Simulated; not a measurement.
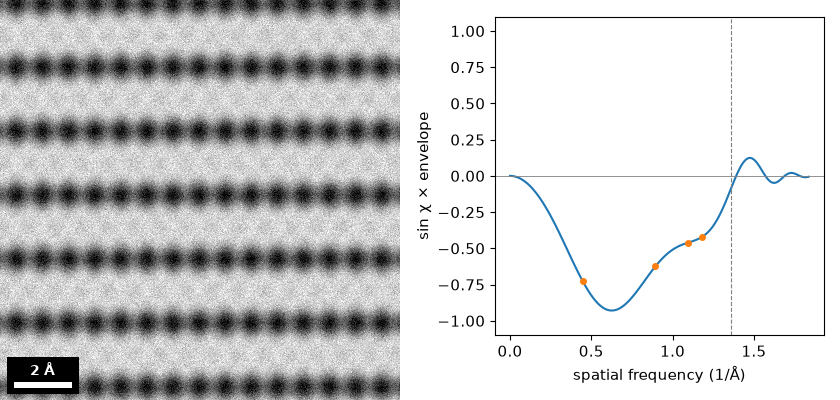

Phase-contrast TEM-like image of Pt (Im-3m, No. 229) along [211]. Simulated in the weak-phase-object approximation with neutral-atom potentials: 300 kV, Cs = 20 µm, defocus −75 Å (negative is underfocus), defocus spread 15 Å, aperture 1.36 1/Å. Shot noise was added. Structure used: coordinates from a relaxation with DFT, PBE, plane waves (420 eV) with PAW, scalar-relativistic; the starting structure was generated, so it need not be a known form of this composition.

The plot gives the contrast transfer function, the aperture (dashed) and the crystal's spatial frequencies that carry visible contrast (dots).

### What point resolution do these settings give, and which lattice spacings pass?

About 0.7 Å (0.66 |Cs|^(1/4) λ^(3/4) with λ = 0.0197 Å). The spacings that carry visible contrast are {110} at 2.24 Å, {220} at 1.12 Å, {222} at 0.91 Å, {321} at 0.85 Å.

### Do the atom columns appear dark or bright, and why?

Dark. With positive Cs and underfocus sin χ is negative over the pass band, so the strongest columns (Pt) come out darker than the background.

Run time: the PBE relaxation behind this needed 15 s of wall time on one thread of Intel Xeon Platinum 8259CL (Skylake/Cascade Lake). The command was `dft run input.yaml --threads 1 --pin off --max-ram 3584MiB --backend cpu --events-out ev --progress --plain --runs-dir out`. The host was shared with other jobs. The program was a development build.
